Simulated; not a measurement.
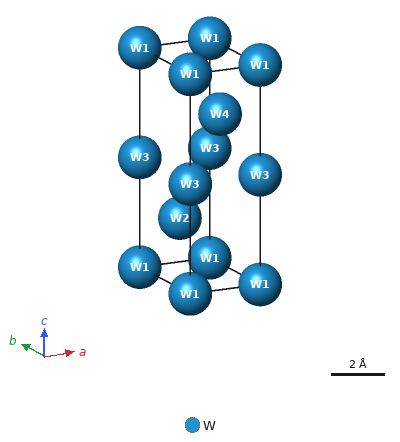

Fig. 1: The input geometry of run A (spheres-only view of the cell of the calculation, seen at an oblique angle; atoms are numbered from 1 in the order of the input).

# W: a changed input and its effect

System: W (P6₃/mmc, 4 atoms in the cell).
Method of run A: DFT, r2SCAN, plane waves, PAW, Ueff = 3 eV on W d, no spin polarisation.

The structure was built on a prototype by a generator; it need not be a known phase. Text and figures count atoms from 1; the logs count them from 0 in places.

**Input file, run A**
```yaml
crystal:
  lattice:
    - [2.7641322193, 0.0, 0.0]
    - [-1.3820661096, 2.3938087213, 0.0]
    - [0.0, 0.0, 9.8316156544]
  atoms:
    - { symbol: W, position: [0.0, 0.0, 0.0] }
    - { symbol: W, position: [0.3333333333, 0.6666666667, 0.25] }
    - { symbol: W, position: [0.0, 0.0, 0.5] }
    - { symbol: W, position: [0.6666666667, 0.3333333333, 0.75] }
basis:
  ecutwfc: 500
kpoints:
  mp_grid: { grid: [18, 18, 5] }
hamiltonian:
  xc: r2scan
  hubbard: { sites: [{ species: W, l: d, u_eff: 3.0 }], double_counting: fll }
scf:
  occupations: { method: gaussian, width: 0.1 }
output:
  forces: true
  eigenvalues: true
  stress: true
```

Command:
```bash
dft run input.yaml --threads 1 --pin off --max-ram 2560MiB --backend cpu --events-out ev --progress --plain --runs-dir out
```

Hardware: 1 thread of Arm Neoverse V1, 24 GiB of memory available, shared host.

**Output, shortened to warnings, some set-up lines, iterations and results (run A)**
```
Basis set: ecut = 500 eV, 1619 PW (Γ), exchange–correlation on 96×96×288 points (64 copies of the dense FFT grid, shifted against one another)
Symmetry: 24 space group operations
k-points: 111 of 1620
Initial density: superposition of atomic densities (chi_scale 0.1, normalization cell)
[...]
SCF iter   1: F=—  HF=-41571.599714 eV  |F-HF|=—  |Δ(HF+E_count)|=         —  Δρ=5.75e-2  dr2=1.86e0  dr2_τ=7.69e-2  ethr=3.10e-3  ⟨swp⟩=5.0  Hψ=14801  notcnv=0
SCF iter   2: F=—  HF=-41572.040855 eV  |F-HF|=—  |Δ(HF+E_count)|=   4.41e-1  Δρ=3.61e-2  dr2=6.40e-1  dr2_τ=4.34e-2  ethr=3.10e-3  ⟨swp⟩=3.0  Hψ=7477  notcnv=0  defer=115
SCF iter   3: F=—  HF=-41572.337915 eV  |F-HF|=—  |Δ(HF+E_count)|=   2.97e-1  Δρ=7.17e-3  dr2=1.40e-2  dr2_τ=1.94e-3  ethr=1.14e-3  ⟨swp⟩=2.5  Hψ=6531  notcnv=0  defer=115
SCF iter   4: F=—  HF=-41572.355220 eV  |F-HF|=—  |Δ(HF+E_count)|=   1.73e-2  Δρ=1.78e-3  dr2=8.60e-4  dr2_τ=1.03e-4  ethr=2.50e-5  ⟨swp⟩=2.1  Hψ=6103  notcnv=0  defer=109
SCF iter   5: F=—  HF=-41572.356536 eV  |F-HF|=—  |Δ(HF+E_count)|=   1.32e-3  Δρ=3.10e-4  dr2=3.23e-5  dr2_τ=5.90e-6  ethr=1.54e-6  ⟨swp⟩=2.1  Hψ=6151  notcnv=0  defer=109
SCF iter   6: F=—  HF=-41572.356565 eV  |F-HF|=—  |Δ(HF+E_count)|=   2.89e-5  Δρ=7.05e-5  dr2=1.67e-6  dr2_τ=4.56e-7  ethr=5.77e-8  ⟨swp⟩=2.3  Hψ=6121  notcnv=0  defer=109
SCF iter   7: F=-41572.356567 eV  HF=-41572.356567 eV  |F-HF|=4.30e-8  |Δ(HF+E_count)|=   1.87e-6  Δρ=1.55e-5  dr2=8.13e-8  dr2_τ=1.74e-8  ethr=1.79e-10  ⟨swp⟩=7.9  Hψ=18543  …
SCF 1 converged in 7 iterations: F = -41572.356567 eV  dr2 = 8.13e-8
SCF converged after 7 iterations
Free energy (F): -41572.356567 eV
Harris-Foulkes:  -41572.356567 eV  (|F-HF|=4.30e-8)
Internal energy: -41572.343285 eV  (E = F + TS)
E sigma→0 (E₀):  -41572.349926 eV
Entropy (-TS):   -0.013283 eV (-3.321 meV/atom)
Fermi energy:    21.578527 eV
--- Per-component energies (eV) ---
  E_band       = -413.797384
  E_kinetic    = 1802.239525
  E_local      = -2490.552753  (includes V_loc(G=0)·N_el)
  E_nonlocal   = 5.971396
  E_hartree    = 893.489935
  E_xc         = -995.136357
  E_vxc        = -1038.240778  (∫ρ·V_xc dr)
  E_hubbard    = 14.489646  (on-site DFT+U / exact-exchange correction)
  E_vhub       = -1.025906  (the Hubbard potential's part of the band-sum identity)
  E_paw        = -34372.832969  (= ΣΔE_a)
  E_vpaw       = -532.850158  (= ΣTr[D̂ρ^β])
  E_aug_tail   = -0.000199  (compensation charges beyond the density's cutoff)
  E_vtau       = 53.685680  (kinetic-family band-sum trace: ∫τ·v_τ [+ j·A + Jᵃ·Aᵃ] dr)
  E_ewald      = -6427.659714
  E_core_change = -2.351795  (= ΣΔE_core)
  E_smearing   = -0.013283  (= −TS)
  E_closure    = 0.000000  (closes the sum)
  Σ components = -41572.356567   (vs F -41572.356567, Δ=0.00e0)
--- Forces (eV/Å), atoms counted from 1 ---
  atom   1  W      0.00000000    -0.00000000    -0.00000000
  atom   2  W      0.00000000     0.00000000     0.00000000
  atom   3  W     -0.00000000     0.00000000     0.00000000
  atom   4  W     -0.00000000    -0.00000000    -0.00000000
  max |Σ_I F_I| component: 9.25e-18 eV/Å
--- Stress (GPa, compression-positive) ---
       -0.571304      -0.000000       0.000000
       -0.000000      -0.571304      -0.000000
        0.000000      -0.000000       6.352315
  P = ⅓ Tr σ = 1.7366 GPa (17.366 kbar)
Occupation matrices written to [file]
```

For run B the input was changed thus:
```diff
-  mp_grid: { grid: [18, 18, 5] }
+  mp_grid: { grid: [30, 30, 10] }
-  hubbard: { sites: [{ species: W, l: d, u_eff: 3.0 }], double_counting: fll }
```

Predict how the results change.

The total energies belong to different models, so their difference says nothing on which is more stable or more accurate. The pressure goes from 1.74 to 0.04 GPa. The number of SCF iterations is the same. The irreducible k-points go from 111 to 546. On the same kind of shared host run B took about 3.4 times as long.

**Output, shortened to warnings, some set-up lines, iterations and results (run B)**
```
Basis set: ecut = 500 eV, 1619 PW (Γ), exchange–correlation on 96×96×288 points (64 copies of the dense FFT grid, shifted against one another)
Symmetry: 24 space group operations
k-points: 546 of 9000
Initial density: superposition of atomic densities (neutral atoms: chi_scale 0, normalization atom), corrected by the library's trained network
[...]
SCF iter   1: F=—  HF=-41586.943673 eV  |F-HF|=—  |Δ(HF+E_count)|=         —  Δρ=9.34e-3  dr2=3.96e-2  dr2_τ=1.82e-1  ethr=1.77e-3  ⟨swp⟩=4.9  Hψ=73517  notcnv=0
SCF iter   2: F=—  HF=-41586.999432 eV  |F-HF|=—  |Δ(HF+E_count)|=   5.58e-2  Δρ=5.93e-3  dr2=1.32e-2  dr2_τ=9.44e-4  ethr=7.08e-5  ⟨swp⟩=2.2  Hψ=28900  notcnv=0
SCF iter   3: F=—  HF=-41587.001170 eV  |F-HF|=—  |Δ(HF+E_count)|=   1.74e-3  Δρ=1.37e-3  dr2=2.04e-3  dr2_τ=5.03e-4  ethr=2.35e-5  ⟨swp⟩=2.0  Hψ=24683  notcnv=0
SCF iter   4: F=—  HF=-41587.001085 eV  |F-HF|=—  |Δ(HF+E_count)|=   8.52e-5  Δρ=4.07e-4  dr2=7.81e-5  dr2_τ=8.20e-6  ethr=3.65e-6  ⟨swp⟩=2.0  Hψ=23583  notcnv=0
SCF iter   5: F=—  HF=-41587.001090 eV  |F-HF|=—  |Δ(HF+E_count)|=   4.87e-6  Δρ=9.56e-5  dr2=5.20e-6  dr2_τ=8.47e-7  ethr=1.39e-7  ⟨swp⟩=2.4  Hψ=23883  notcnv=0  defer=1
SCF iter   6: F=—  HF=-41587.001090 eV  |F-HF|=—  |Δ(HF+E_count)|=   4.66e-7  Δρ=1.88e-5  dr2=1.47e-7  dr2_τ=1.58e-8  ethr=9.28e-9  ⟨swp⟩=2.5  Hψ=27770  notcnv=0  defer=1
SCF iter   7: F=-41587.001090 eV  HF=-41587.001090 eV  |F-HF|=1.82e-9  |Δ(HF+E_count)|=   9.00e-8  Δρ=3.93e-6  dr2=6.98e-9  dr2_τ=1.27e-9  ethr=1.79e-10  ⟨swp⟩=8.0  Hψ=69314  …
SCF 1 converged in 7 iterations: F = -41587.001090 eV  dr2 = 6.98e-9
SCF converged after 7 iterations
Free energy (F): -41587.001090 eV
Harris-Foulkes:  -41587.001090 eV  (|F-HF|=1.82e-9)
Internal energy: -41586.984535 eV  (E = F + TS)
E sigma→0 (E₀):  -41586.992812 eV
Entropy (-TS):   -0.016555 eV (-4.139 meV/atom)
Fermi energy:    21.497599 eV
--- Per-component energies (eV) ---
  E_band       = -413.834945
  E_kinetic    = 1801.260144
  E_local      = -2489.382434  (includes V_loc(G=0)·N_el)
  E_nonlocal   = 6.099502
  E_hartree    = 892.556593
  E_xc         = -994.796880
  E_vxc        = -1038.015345  (∫ρ·V_xc dr)
  E_paw        = -34372.709753  (= ΣΔE_a)
  E_vpaw       = -532.719448  (= ΣTr[D̂ρ^β])
  E_aug_tail   = -0.000198  (compensation charges beyond the density's cutoff)
  E_vtau       = 53.810225  (kinetic-family band-sum trace: ∫τ·v_τ [+ j·A + Jᵃ·Aᵃ] dr)
  E_ewald      = -6427.659714
  E_core_change = -2.351795  (= ΣΔE_core)
  E_smearing   = -0.016555  (= −TS)
  E_closure    = 0.000000  (closes the sum)
  Σ components = -41587.001090   (vs F -41587.001090, Δ=0.00e0)
--- Forces (eV/Å), atoms counted from 1 ---
  atom   1  W      0.00000000    -0.00000000    -0.00000000
  atom   2  W      0.00000000     0.00000000     0.00000000
  atom   3  W      0.00000000     0.00000000     0.00000000
  atom   4  W     -0.00000000     0.00000000    -0.00000000
  max |Σ_I F_I| component: 9.25e-18 eV/Å
--- Stress (GPa, compression-positive) ---
        0.051616      -0.000000       0.000000
       -0.000000       0.051616      -0.000000
        0.000000      -0.000000       0.021701
  P = ⅓ Tr σ = 0.0416 GPa (0.416 kbar)
```

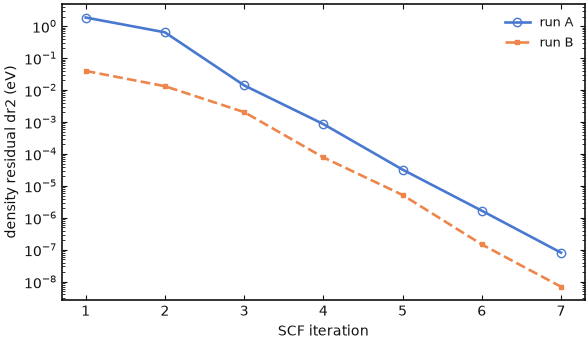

Fig. 2: Convergence of the two runs: density residual dr2 against the SCF iteration. Run A takes 7 iterations in all, and run B takes 7.

**The two runs side by side**

| quantity | run A | run B |
| --- | --- | --- |
| outcome | converged | converged |
| free energy per atom (eV) | −10393.0891 | −10396.7503 |
| energy per atom, smearing taken to zero (eV) | −10393.0875 | −10396.7482 |
| gap on the mesh (eV) | 0.00 | 0.00 |
| pressure (GPa) | 1.74 | 0.04 |
| largest force (eV/Å) | 0.000 | 0.000 |
| SCF iterations | 7 | 7 |
| irreducible k-points | 111 | 546 |
| plane waves at Γ | 1619 | 1619 |
| wall time (shared host) | 40 s | 2.3 min |

For both runs: Spin–orbit coupling is left out, which matters for W.
